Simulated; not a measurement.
## Geometry relaxation, with input and output: B$_{9}$H$_{2}$SN$_{9}$ (part 4 of 4)

Continued. System: B$_{9}$H$_{2}$SN$_{9}$ (slab, 21 atoms in the cell). Method: DFT LDA, scalar-relativistic, plane waves, PAW, no spin polarisation; cutoff 420 eV, 2×2×1 k-mesh, Fermi–Dirac smearing of 0.02 eV. It belongs to a series of runs on one base structure; here: end point A relaxed.

### Trajectory as extended XYZ, continued
```
21
Lattice="7.5300 0.0000 0.0000 -3.7650 6.5212 0.0000 0.0000 0.0000 13.0000" Properties=species:S:1:pos:R:3:forces:R:3 step=18 energy=-5637.33243
B     0.0443    0.0300    0.8846    0.0113  -0.0032  -0.0037
N     1.2998    0.7539    0.8819   -0.0017  -0.0026   0.0000
B    -1.2107    2.2027    0.8848    0.0059   0.0106  -0.0032
N     0.0449    2.9273    0.8816   -0.0017   0.0032  -0.0038
B    -2.4658    4.3753    0.8910    0.0018   0.0015  -0.0037
N    -1.2092    5.1018    0.8987   -0.0037  -0.0031  -0.0088
B     2.5555    0.0323    0.8781   -0.0044  -0.0011   0.0107
N     3.8094    0.7545    0.8634    0.0159  -0.0075   0.0092
B     1.3000    2.2030    0.8809   -0.0016   0.0000  -0.0017
N     2.5549    2.9274    0.8784    0.0068   0.0063  -0.0040
B     0.0459    4.3745    0.8815   -0.0071  -0.0085   0.0152
N     1.3005    5.1007    0.8779    0.0031   0.0167   0.0132
B     5.0640    0.0314    0.8767    0.0014   0.0034  -0.0104
N     6.3195    0.7537    0.8819   -0.0073  -0.0046   0.0056
B     3.8102    2.2027    0.8768   -0.0070   0.0078  -0.0004
N     5.0649    2.9279    0.8840    0.0009  -0.0052   0.0007
B     2.5562    4.3752    0.8775    0.0067  -0.0106   0.0042
N     3.8101    5.1011    0.8875   -0.0048   0.0034  -0.0015
S     0.3763    5.7125    4.3065    0.1299  -0.0730  -0.1973
H    -0.5763    5.4951    3.3605    0.0105   0.0040   0.0271
H     1.3453    5.3470    3.4157   -0.1563   0.0613   0.1487
21
Lattice="7.5300 0.0000 0.0000 -3.7650 6.5212 0.0000 0.0000 0.0000 13.0000" Properties=species:S:1:pos:R:3:forces:R:3 step=19 energy=-5637.33502
B     0.0528    0.0337    0.8867    0.0004  -0.0007   0.0006
N     1.3080    0.7576    0.8850   -0.0012   0.0023  -0.0010
B    -1.2024    2.2067    0.8865   -0.0016  -0.0021  -0.0012
N     0.0530    2.9312    0.8834    0.0001  -0.0024   0.0017
B    -2.4580    4.3790    0.8913   -0.0006   0.0015  -0.0025
N    -1.2014    5.1054    0.8992   -0.0007  -0.0007   0.0041
B     2.5636    0.0360    0.8820    0.0017  -0.0018  -0.0034
N     3.8178    0.7582    0.8676    0.0004   0.0029   0.0010
B     1.3081    2.2069    0.8833    0.0024  -0.0015   0.0017
N     2.5630    2.9312    0.8805    0.0003  -0.0011   0.0022
B     0.0538    4.3781    0.8851   -0.0008   0.0040  -0.0025
N     1.3086    5.1048    0.8835    0.0017   0.0000   0.0042
B     5.0723    0.0355    0.8797   -0.0002   0.0001   0.0009
N     6.3277    0.7575    0.8846    0.0026   0.0026  -0.0008
B     3.8181    2.2065    0.8792    0.0029  -0.0008   0.0002
N     5.0730    2.9315    0.8852    0.0009   0.0006   0.0015
B     2.5643    4.3788    0.8810    0.0024   0.0032  -0.0044
N     3.8181    5.1049    0.8887    0.0017  -0.0014   0.0025
S     0.3309    5.6800    4.2901   -0.0048  -0.0028   0.0025
H    -0.6265    5.4615    3.3514    0.0011  -0.0033  -0.0031
H     1.2949    5.3450    3.3961   -0.0098   0.0007  -0.0025
21
Lattice="7.5300 0.0000 0.0000 -3.7650 6.5212 0.0000 0.0000 0.0000 13.0000" Properties=species:S:1:pos:R:3:forces:R:3 step=20 energy=-5637.33502
B     0.0528    0.0337    0.8867    0.0002  -0.0010   0.0006
N     1.3080    0.7576    0.8850    0.0003   0.0017  -0.0010
B    -1.2024    2.2067    0.8865   -0.0016  -0.0023  -0.0012
N     0.0530    2.9312    0.8834    0.0003  -0.0012   0.0017
B    -2.4580    4.3790    0.8913   -0.0010   0.0017  -0.0027
N    -1.2014    5.1054    0.8992    0.0001   0.0000   0.0039
B     2.5636    0.0360    0.8820    0.0022  -0.0015  -0.0034
N     3.8178    0.7582    0.8676    0.0000   0.0021   0.0011
B     1.3081    2.2069    0.8833    0.0026  -0.0013   0.0017
N     2.5630    2.9312    0.8805    0.0005  -0.0014   0.0022
B     0.0538    4.3781    0.8851   -0.0004   0.0042  -0.0025
N     1.3086    5.1048    0.8835    0.0007   0.0004   0.0044
B     5.0723    0.0355    0.8797   -0.0006   0.0000   0.0010
N     6.3277    0.7575    0.8846    0.0026   0.0028  -0.0008
B     3.8181    2.2065    0.8792    0.0026  -0.0012   0.0002
N     5.0730    2.9315    0.8852    0.0015   0.0011   0.0014
B     2.5643    4.3788    0.8810    0.0023   0.0032  -0.0043
N     3.8181    5.1049    0.8887    0.0029  -0.0012   0.0024
S     0.3309    5.6800    4.2901   -0.0051  -0.0031   0.0021
H    -0.6265    5.4615    3.3514    0.0004  -0.0037  -0.0036
H     1.2949    5.3450    3.3961   -0.0103   0.0007  -0.0024
21
Lattice="7.5300 0.0000 0.0000 -3.7650 6.5212 0.0000 0.0000 0.0000 13.0000" Properties=species:S:1:pos:R:3:forces:R:3 step=21 energy=-5637.33717
B     0.0735    0.0417    0.8885   -0.0084   0.0017   0.0021
N     1.3286    0.7657    0.8873    0.0009   0.0053  -0.0027
B    -1.1818    2.2151    0.8877   -0.0060  -0.0116   0.0007
N     0.0734    2.9395    0.8851    0.0035  -0.0024   0.0032
B    -2.4378    4.3870    0.8909   -0.0011   0.0021  -0.0056
N    -1.1814    5.1133    0.8991    0.0018   0.0002  -0.0030
B     2.5841    0.0441    0.8840    0.0057  -0.0037   0.0031
N     3.8385    0.7663    0.8706   -0.0089   0.0067  -0.0063
B     1.3285    2.2150    0.8859    0.0047  -0.0029  -0.0018
N     2.5835    2.9394    0.8823   -0.0061  -0.0048   0.0048
B     0.0739    4.3861    0.8875    0.0016   0.0120  -0.0077
N     1.3291    5.1132    0.8888   -0.0048  -0.0114  -0.0024
B     5.0928    0.0439    0.8817    0.0018  -0.0026   0.0125
N     6.3483    0.7658    0.8870    0.0069   0.0062  -0.0070
B     3.8383    2.2146    0.8811    0.0098  -0.0055  -0.0011
N     5.0933    2.9395    0.8859    0.0014   0.0038   0.0027
B     2.5849    4.3867    0.8836    0.0000   0.0140   0.0038
N     3.8384    5.1131    0.8894    0.0052  -0.0041   0.0014
S     0.2083    5.6118    4.2846   -0.0049   0.0008   0.0288
H    -0.7494    5.3969    3.3464   -0.0068  -0.0029  -0.0117
H     1.1726    5.3311    3.3726    0.0037  -0.0010  -0.0128
21
Lattice="7.5300 0.0000 0.0000 -3.7650 6.5212 0.0000 0.0000 0.0000 13.0000" Properties=species:S:1:pos:R:3:forces:R:3 step=22 energy=-5637.33797
B     0.1003    0.0525    0.8890   -0.0111   0.0059   0.0022
N     1.3553    0.7766    0.8880    0.0007   0.0061  -0.0011
B    -1.1551    2.2261    0.8873   -0.0027  -0.0124   0.0037
N     0.1001    2.9505    0.8850    0.0043  -0.0051  -0.0045
B    -2.4115    4.3977    0.8871    0.0036   0.0028   0.0036
N    -1.1553    5.1239    0.8951    0.0043   0.0049  -0.0132
B     2.6108    0.0550    0.8853   -0.0012  -0.0135  -0.0069
N     3.8654    0.7771    0.8729   -0.0130   0.0069   0.0079
B     1.3552    2.2259    0.8871    0.0013  -0.0011   0.0017
N     2.6102    2.9504    0.8842   -0.0071  -0.0071   0.0054
B     0.1001    4.3969    0.8874   -0.0016   0.0123   0.0034
N     1.3555    5.1243    0.8948   -0.0098  -0.0120   0.0023
B     5.1196    0.0551    0.8847    0.0094  -0.0085  -0.0024
N     6.3750    0.7767    0.8881    0.0072   0.0061  -0.0041
B     3.8648    2.2255    0.8820    0.0122   0.0004   0.0002
N     5.1199    2.9502    0.8850   -0.0020   0.0040  -0.0020
B     2.6116    4.3976    0.8877   -0.0030   0.0173  -0.0029
N     3.8650    5.1240    0.8892    0.0043  -0.0060   0.0034
S     0.0479    5.5022    4.2931    0.0669  -0.0163  -0.0667
H    -0.9087    5.3174    3.3474   -0.0038   0.0013   0.0047
H     1.0136    5.3245    3.3494   -0.0590   0.0141   0.0663
21
Lattice="7.5300 0.0000 0.0000 -3.7650 6.5212 0.0000 0.0000 0.0000 13.0000" Properties=species:S:1:pos:R:3:forces:R:3 step=23 energy=-5637.33826
B     0.0949    0.0513    0.8882   -0.0070   0.0034   0.0005
N     1.3500    0.7753    0.8869    0.0006   0.0039  -0.0016
B    -1.1604    2.2247    0.8867   -0.0019  -0.0080   0.0007
N     0.0948    2.9490    0.8841    0.0025  -0.0032  -0.0006
B    -2.4167    4.3964    0.8868    0.0010   0.0018   0.0005
N    -1.1605    5.1227    0.8937    0.0036   0.0033  -0.0047
B     2.6055    0.0536    0.8837   -0.0003  -0.0083   0.0009
N     3.8599    0.7758    0.8723   -0.0079   0.0049   0.0029
B     1.3499    2.2245    0.8865    0.0017  -0.0002  -0.0006
N     2.6048    2.9491    0.8840   -0.0046  -0.0048   0.0031
B     0.0948    4.3956    0.8865    0.0002   0.0085   0.0005
N     1.3501    5.1229    0.8934   -0.0047  -0.0072   0.0002
B     5.1142    0.0536    0.8837    0.0049  -0.0066  -0.0005
N     6.3697    0.7754    0.8871    0.0045   0.0041  -0.0016
B     3.8596    2.2242    0.8818    0.0082   0.0000  -0.0009
N     5.1147    2.9490    0.8845   -0.0014   0.0025   0.0003
B     2.6062    4.3963    0.8867   -0.0020   0.0120   0.0002
N     3.8597    5.1226    0.8889    0.0027  -0.0044   0.0015
S     0.0810    5.5131    4.2957    0.0095  -0.0044  -0.0044
H    -0.8773    5.3284    3.3518   -0.0026   0.0002  -0.0021
H     1.0446    5.3267    3.3568   -0.0064   0.0026   0.0064
21
Lattice="7.5300 0.0000 0.0000 -3.7650 6.5212 0.0000 0.0000 0.0000 13.0000" Properties=species:S:1:pos:R:3:forces:R:3 step=24 energy=-5637.33826
B     0.0949    0.0513    0.8882   -0.0069   0.0034   0.0005
N     1.3500    0.7753    0.8869    0.0006   0.0037  -0.0016
B    -1.1604    2.2247    0.8867   -0.0018  -0.0079   0.0007
N     0.0948    2.9490    0.8841    0.0022  -0.0032  -0.0006
B    -2.4167    4.3964    0.8868    0.0012   0.0020   0.0006
N    -1.1605    5.1227    0.8937    0.0033   0.0033  -0.0047
B     2.6055    0.0536    0.8837   -0.0002  -0.0085   0.0009
N     3.8599    0.7758    0.8723   -0.0082   0.0049   0.0029
B     1.3499    2.2245    0.8865    0.0017  -0.0002  -0.0006
N     2.6048    2.9491    0.8840   -0.0046  -0.0050   0.0031
B     0.0948    4.3956    0.8865   -0.0002   0.0085   0.0005
N     1.3501    5.1229    0.8934   -0.0050  -0.0072   0.0001
B     5.1142    0.0536    0.8837    0.0048  -0.0063  -0.0005
N     6.3697    0.7754    0.8871    0.0045   0.0042  -0.0016
B     3.8596    2.2242    0.8818    0.0081   0.0000  -0.0009
N     5.1147    2.9490    0.8845   -0.0014   0.0027   0.0003
B     2.6062    4.3963    0.8867   -0.0018   0.0118   0.0002
N     3.8597    5.1226    0.8889    0.0029  -0.0044   0.0015
S     0.0810    5.5131    4.2957    0.0096  -0.0044  -0.0045
H    -0.8773    5.3284    3.3518   -0.0024   0.0002  -0.0020
H     1.0446    5.3267    3.3568   -0.0062   0.0026   0.0063
```

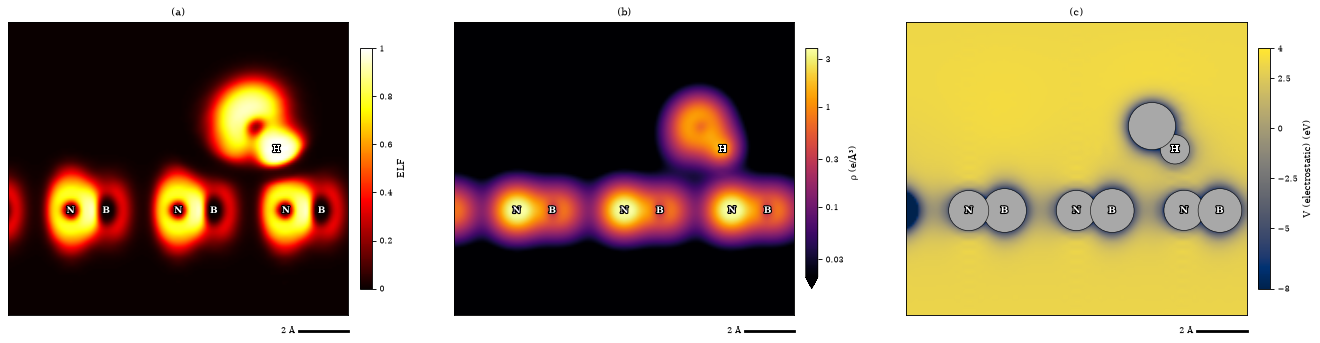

Fig. 1: (a) electron localisation function; (b) valence electron density; (c) electrostatic potential energy of an electron on the (110) plane of the calculation cell, a cut from vacuum to vacuum. Grey discs, where drawn, cover atomic cores. The plane passes through N, B and H nuclei. The density dies away to nearly zero in the vacuum. In a PAW calculation such maps are meaningful between the atoms, not at the nuclei.

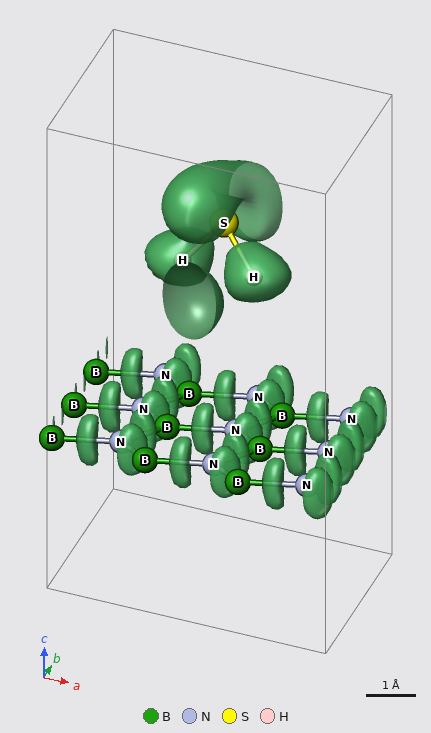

Fig. 2: Isosurface of the ELF at 0.85 (green), seen slightly off an axis. Core shells and regions of very low density are left out. Sticks mark near contacts. Counts are for one cell; the picture repeats the cell along the surface. Profiles from the grid: S–H (1.36 Å): the ELF climbs to about 1 towards the hydrogen, as it does in any bond to H (a covalent bond by its length).

This output came from the following input.

### Input file
```yaml
crystal:
  lattice:
    - [7.53, 0.0, 0.0]
    - [-3.765, 6.521171, 0.0]
    - [0.0, 0.0, 13.0]
  atoms:
    - { symbol: B, position: [0.0, 0.0, 0.0769231] }
    - { symbol: "N", position: [0.2222222, 0.1111111, 0.0769231] }
    - { symbol: B, position: [0.0, 0.3333333, 0.0769231] }
    - { symbol: "N", position: [0.2222222, 0.4444444, 0.0769231] }
    - { symbol: B, position: [0.0, 0.6666667, 0.0769231] }
    - { symbol: "N", position: [0.2222222, 0.7777778, 0.0769231] }
    - { symbol: B, position: [0.3333333, 0.0, 0.0769231] }
    - { symbol: "N", position: [0.5555556, 0.1111111, 0.0769231] }
    - { symbol: B, position: [0.3333333, 0.3333333, 0.0769231] }
    - { symbol: "N", position: [0.5555556, 0.4444444, 0.0769231] }
    - { symbol: B, position: [0.3333333, 0.6666667, 0.0769231] }
    - { symbol: "N", position: [0.5555556, 0.7777778, 0.0769231] }
    - { symbol: B, position: [0.6666667, 0.0, 0.0769231] }
    - { symbol: "N", position: [0.8888889, 0.1111111, 0.0769231] }
    - { symbol: B, position: [0.6666667, 0.3333333, 0.0769231] }
    - { symbol: "N", position: [0.8888889, 0.4444444, 0.0769231] }
    - { symbol: B, position: [0.6666667, 0.6666667, 0.0769231] }
    - { symbol: "N", position: [0.8888889, 0.7777778, 0.0769231] }
    - { symbol: S, position: [0.578892, 0.9644024, 0.2192308] }
    - { symbol: H, position: [0.3769253, 0.846488, 0.2346154] }
    - { symbol: H, position: [0.6134869, 0.8085468, 0.2346154] }
basis:
  ecutwfc: 420.0
kpoints:
  mp_grid: { grid: [2, 2, 1] }
hamiltonian:
  xc: lda
scf:
  occupations: { method: fermi_dirac, width: 0.02 }
  lower_state_search: "off"
relax:
  f_tol: 0.03
  max_steps: 60
  adjacent_minimum: "off"
output:
  write_density: true
  write_potential: true
  elf: true
  volumetric_format: npy
```

Launch command:
```bash
dft run input.yaml --threads 1 --pin off --max-ram 3072MiB --backend cpu --events-out ev --progress --plain --runs-dir out
```

### Key numbers

| quantity | value |
| --- | --- |
| outcome | converged |
| electrons treated | 80 |
| free energy | −5637.3383 eV |
| Fermi energy | −0.938 eV |
| gap on the k-point mesh | 4.37 eV |
| final volume | 638.36 Å³ |
| largest force (length of the vector) at the end | 0.012 eV/Å |
| hardware | 1 thread of Arm Neoverse V1, 24 GiB of memory available, shared host |
| wall time | 2.9 min |
| peak memory | 0.67 GiB |

### Notes

The program warns: the exchange-correlation potential is rough where the density is thin.
